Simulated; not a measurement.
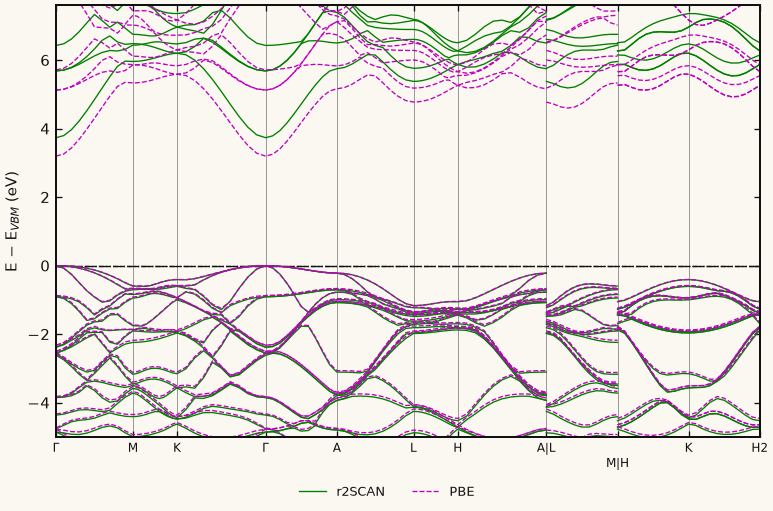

Band structures of Al2GaN3, space group P31m (No. 157), 12 atoms in the cell, by two methods on the same cell. Each is counted from its own valence-band top.

**How do the methods compare?**

r2SCAN gives a gap of 3.74 eV along the path and PBE gives a gap of 3.20 eV along the path. Over the top 3 filled bands the two differ by 0.01 eV on average.

Settings. r2SCAN: DFT r2SCAN, scalar-relativistic, plane waves, PAW, no spin polarisation, 6×6×6 k mesh, 500 eV cutoff, Gaussian smearing of 0.02 eV. PBE: DFT PBE, scalar-relativistic, plane waves, PAW, no spin polarisation, 6×6×6 k mesh, 420 eV cutoff, Gaussian smearing of 0.02 eV.

The structure is an invented one, so it need not be a known or stable phase.

Time and hardware: of two timed runs behind this (inputs of 12 atoms), the shorter needed 21 s of wall time and the longer 28 s, on 4 threads of Intel Xeon 6975P-C (Granite Rapids). The hosts were shared, and the program was a development build.
